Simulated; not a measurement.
## Two runs on GaN

System: GaN (P6₃mc, 4 atoms in the cell).
Method of run A: DFT, PBE, plane waves, PAW, no spin polarisation.

The structure was built on a prototype by a generator. The geometry comes from this level: r2SCAN (a point of a series of strains). Text and figures count atoms from 1; the logs count them from 0 in places.

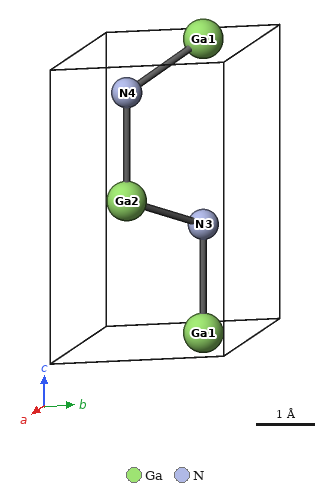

The structure as given in the input (ball-and-stick view of the cell of the calculation, seen slightly off an axis; atoms are numbered from 1 in the order of the input). Near neighbours in the crystal (not all of them lie inside the picture): Ga has 4 N at 1.91 to 1.94 Å; N has 4 Ga at 1.91 to 1.94 Å.

**The input, run A**
```yaml
crystal:
  lattice:
    - [3.0876548948, 0.0, 0.0]
    - [-1.5438274474, 2.6739875771, 0.0]
    - [0.0, 0.0, 5.2583969242]
  atoms:
    - { symbol: Ga, position: [0.3333333333, 0.6666666667, 0.0030403154] }
    - { symbol: Ga, position: [0.6666666667, 0.3333333333, 0.5030403154] }
    - { symbol: "N", position: [0.3333333333, 0.6666666667, 0.3719596846] }
    - { symbol: "N", position: [0.6666666667, 0.3333333333, 0.8719596846] }
kpoints:
  mp_grid: { grid: [12, 12, 6] }
  band_path:
    path:
      - [0.0, 0.0, 0.0]
      - [0.5, 0.0, 0.0]
      - [0.3333333333, 0.3333333333, 0.0]
      - [0.0, 0.0, 0.5]
      - [0.5, 0.0, 0.5]
      - [0.3333333333, 0.3333333333, 0.5]
    npoints: 1
hamiltonian:
  xc: pbe
scf:
  occupations: { method: fermi_dirac, width: 0.02 }
  n_extra_bands: 5
output:
  forces: true
  stress: true
  eigenvalues: true
```

Launched with:
```bash
dft run input.yaml --threads 2 --pin off --max-ram 20275MiB --backend cpu --events-out ev --progress --plain --runs-dir out
```

Hardware: 2 threads of AMD EPYC (Zen 3), 144 GiB of memory available, shared host.

**Output, shortened to warnings, some set-up lines, iterations and results (run A)**
```
Basis set: ecut = 420 eV, 845 PW (Γ), exchange–correlation on 48×48×72 points (8 copies of the dense FFT grid, shifted against one another)
Symmetry: 12 space group operations
k-points: 76 of 864 (time reversal used)
Initial density: superposition of atomic densities (neutral atoms: chi_scale 0, normalization atom), corrected by the library's trained network
[...]
SCF iter   1: F=—  HF=-8335.609596 eV  |F-HF|=—  |Δ(HF+E_count)|=         —  Δρ=1.08e-3  dr2=2.38e-4  ethr=1.77e-3  ⟨swp⟩=5.4  Hψ=7382  notcnv=0
SCF iter   2: F=—  HF=-8335.610179 eV  |F-HF|=—  |Δ(HF+E_count)|=   5.83e-4  Δρ=5.35e-4  dr2=4.81e-5  ethr=6.60e-7  ⟨swp⟩=2.1  Hψ=3831  notcnv=0  defer=6
SCF iter   3: F=—  HF=-8335.610331 eV  |F-HF|=—  |Δ(HF+E_count)|=   1.52e-4  Δρ=2.09e-4  dr2=1.00e-5  ethr=1.34e-7  ⟨swp⟩=2.0  Hψ=2939  notcnv=0  defer=6
SCF iter   4: F=—  HF=-8335.610347 eV  |F-HF|=—  |Δ(HF+E_count)|=   1.57e-5  Δρ=5.73e-5  dr2=1.08e-6  ethr=2.78e-8  ⟨swp⟩=2.0  Hψ=3021  notcnv=0  defer=6
SCF iter   5: F=—  HF=-8335.610349 eV  |F-HF|=—  |Δ(HF+E_count)|=   1.79e-6  Δρ=2.07e-5  dr2=1.16e-7  ethr=3.00e-9  ⟨swp⟩=2.4  Hψ=3042  notcnv=0  defer=6
SCF iter   6: F=-8335.610349 eV  HF=-8335.610349 eV  |F-HF|=3.32e-9  |Δ(HF+E_count)|=   2.59e-7  Δρ=4.74e-6  dr2=8.23e-9  ethr=2.78e-10  ⟨swp⟩=6.1  Hψ=7572  notcnv=0
SCF 1 converged in 6 iterations: F = -8335.610349 eV  dr2 = 8.23e-9
NSCF: frozen V_eff on 6 k-points
SCF converged after 6 iterations
Free energy (F): -8335.610349 eV
Harris-Foulkes:  -8335.610349 eV  (|F-HF|=3.32e-9)
Internal energy: -8335.610349 eV  (E = F + TS)
E sigma→0 (E₀):  -8335.610349 eV
Fermi energy:    11.612206 eV
--- Per-component energies (eV) ---
  E_band       = 15.039072
  E_kinetic    = 498.845652
  E_local      = -3820.891503  (includes V_loc(G=0)·N_el)
  E_nonlocal   = 949.070307
  E_hartree    = 1766.118864
  E_xc         = -259.264519
  E_vxc        = -270.494643  (∫ρ·V_xc dr)
  E_paw        = -4240.346242  (= ΣΔE_a)
  E_vpaw       = -873.727759  (= ΣTr[D̂ρ^β])
  E_aug_tail   = -0.000067  (compensation charges beyond the density's cutoff)
  E_ewald      = -3229.142840
  E_smearing   = -0.000000  (= −TS)
  E_closure    = -0.000000  (closes the sum)
  Σ components = -8335.610349   (vs F -8335.610349, Δ=0.00e0)
--- Forces (eV/Å), atoms counted from 1 ---
  atom   1  Ga     0.00000000    -0.00000000     0.04163293
  atom   2  Ga     0.00000000     0.00000000     0.04163293
  atom   3  N     -0.00000000    -0.00000000    -0.04163262
  atom   4  N      0.00000000     0.00000000    -0.04163262
  max |Σ_I F_I| component: 6.21e-7 eV/Å
--- Stress (GPa, compression-positive) ---
       21.104503       0.000000       0.000000
        0.000000      21.104503       0.000000
        0.000000       0.000000       6.850676
  P = ⅓ Tr σ = 16.3532 GPa (163.532 kbar)
```

The input of run B differs as follows (lines with − go, lines with + come):
```diff
-    - [3.0876548948, 0.0, 0.0]
-    - [-1.5438274474, 2.6739875771, 0.0]
-    - [0.0, 0.0, 5.2583969242]
+    - [3.1513178824, 0.0, 0.0]
+    - [-1.5756589412, 2.7291213415, 0.0]
+    - [0.0, 0.0, 5.2080976077]
-    - { symbol: Ga, position: [0.3333333333, 0.6666666667, 0.0030403154] }
-    - { symbol: Ga, position: [0.6666666667, 0.3333333333, 0.5030403154] }
-    - { symbol: "N", position: [0.3333333333, 0.6666666667, 0.3719596846] }
-    - { symbol: "N", position: [0.6666666667, 0.3333333333, 0.8719596846] }
+    - { symbol: Ga, position: [0.3333333333, 0.6666666667, 0.0003478194] }
+    - { symbol: Ga, position: [0.6666666667, 0.3333333333, 0.5003478194] }
+    - { symbol: "N", position: [0.3333333333, 0.6666666667, 0.3746521806] }
+    - { symbol: "N", position: [0.6666666667, 0.3333333333, 0.8746521806] }
```

How does run B compare with run A?

With the same functional and potentials, run B lies 39.7 meV per atom lower. The gap on the mesh goes from 2.01 to 1.98 eV. The pressure goes from 16.35 to 9.37 GPa. The largest force goes from 0.042 to 0.017 eV/Å. The volume per atom goes from 10.85 to 11.20 Å³. The number of SCF iterations is the same. The plane waves at Γ go from 845 to 881.

**Output, shortened to warnings, some set-up lines, iterations and results (run B)**
```
Basis set: ecut = 420 eV, 881 PW (Γ), exchange–correlation on 48×48×72 points (8 copies of the dense FFT grid, shifted against one another)
Symmetry: 12 space group operations
k-points: 76 of 864 (time reversal used)
Initial density: superposition of atomic densities (neutral atoms: chi_scale 0, normalization atom), corrected by the library's trained network
[...]
SCF iter   1: F=—  HF=-8335.768318 eV  |F-HF|=—  |Δ(HF+E_count)|=         —  Δρ=8.74e-4  dr2=1.95e-4  ethr=1.77e-3  ⟨swp⟩=5.4  Hψ=7296  notcnv=0
SCF iter   2: F=—  HF=-8335.768965 eV  |F-HF|=—  |Δ(HF+E_count)|=   6.47e-4  Δρ=4.13e-4  dr2=2.82e-5  ethr=5.41e-7  ⟨swp⟩=2.1  Hψ=3826  notcnv=0  defer=4
SCF iter   3: F=—  HF=-8335.769088 eV  |F-HF|=—  |Δ(HF+E_count)|=   1.23e-4  Δρ=1.92e-4  dr2=7.41e-6  ethr=7.84e-8  ⟨swp⟩=2.0  Hψ=2913  notcnv=0  defer=5
SCF iter   4: F=—  HF=-8335.769114 eV  |F-HF|=—  |Δ(HF+E_count)|=   2.65e-5  Δρ=5.37e-5  dr2=8.87e-7  ethr=2.06e-8  ⟨swp⟩=2.0  Hψ=3009  notcnv=0  defer=5
SCF iter   5: F=-8335.769117 eV  HF=-8335.769117 eV  |F-HF|=2.39e-7  |Δ(HF+E_count)|=   2.23e-6  Δρ=1.81e-5  dr2=8.84e-8  ethr=2.46e-9  ⟨swp⟩=2.0  Hψ=3030  notcnv=0  defer=5
SCF iter   6: F=-8335.769117 eV  HF=-8335.769117 eV  |F-HF|=4.12e-9  |Δ(HF+E_count)|=   2.57e-7  Δρ=3.86e-6  dr2=5.65e-9  ethr=2.45e-10  ⟨swp⟩=4.2  Hψ=7396  notcnv=0
SCF 1 converged in 6 iterations: F = -8335.769117 eV  dr2 = 5.65e-9
NSCF: frozen V_eff on 6 k-points
SCF converged after 6 iterations
Free energy (F): -8335.769117 eV
Harris-Foulkes:  -8335.769117 eV  (|F-HF|=4.12e-9)
Internal energy: -8335.769117 eV  (E = F + TS)
E sigma→0 (E₀):  -8335.769117 eV
Fermi energy:    11.026974 eV
--- Per-component energies (eV) ---
  E_band       = -0.450597
  E_kinetic    = 496.224689
  E_local      = -3872.335477  (includes V_loc(G=0)·N_el)
  E_nonlocal   = 948.927174
  E_hartree    = 1785.212719
  E_xc         = -258.291529
  E_vxc        = -269.206431  (∫ρ·V_xc dr)
  E_paw        = -4240.650341  (= ΣΔE_a)
  E_vpaw       = -874.486420  (= ΣTr[D̂ρ^β])
  E_aug_tail   = 0.000099  (compensation charges beyond the density's cutoff)
  E_ewald      = -3194.856452
  E_smearing   = -0.000000  (= −TS)
  E_closure    = 0.000000  (closes the sum)
  Σ components = -8335.769117   (vs F -8335.769117, Δ=0.00e0)
--- Forces (eV/Å), atoms counted from 1 ---
  atom   1  Ga     0.00000000    -0.00000000     0.01741975
  atom   2  Ga    -0.00000000     0.00000000     0.01741975
  atom   3  N     -0.00000000    -0.00000000    -0.01742852
  atom   4  N     -0.00000000     0.00000000    -0.01742852
  max |Σ_I F_I| component: 1.75e-5 eV/Å
--- Stress (GPa, compression-positive) ---
       10.828838      -0.000000      -0.000000
       -0.000000      10.828838       0.000000
       -0.000000       0.000000       6.444612
  P = ⅓ Tr σ = 9.3674 GPa (93.674 kbar)
```

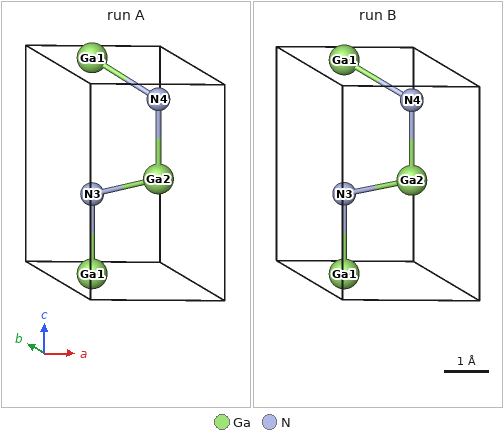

The two input geometries at one scale (ball-and-stick view of the cell of the calculation, seen at an oblique angle). The largest moves relative to the cell, 0.014 Å, are those of Ga1, Ga2, N3 and N4. Largest moves by element: N 0.014 Å, Ga 0.014 Å. (The mean shift of all atoms is removed.) Cell: a = b 3.088 → 3.151 Å (+2.1 %), c 5.258 → 5.208 Å (−1.0 %). Volume +3.2 %. Among the contacts that change: Ga1–N4 1.911 → 1.934 Å, Ga1–N3 1.940 → 1.949 Å.

**The two runs side by side**

| quantity | run A | run B |
| --- | --- | --- |
| outcome | converged | converged |
| free energy per atom (eV) | −2083.9026 | −2083.9423 |
| gap on the mesh (eV) | 2.01 | 1.98 |
| pressure (GPa) | 16.35 | 9.37 |
| volume per atom (Å³) | 10.85 | 11.20 |
| largest force (eV/Å) | 0.042 | 0.017 |
| SCF iterations | 6 | 6 |
| irreducible k-points | 76 | 76 |
| plane waves at Γ | 845 | 881 |
| wall time (shared host) | 2.7 s | 2.9 s |

For run B: The cell is under a pressure of 9.4 GPa at this level, so it is not at its volume of zero pressure.
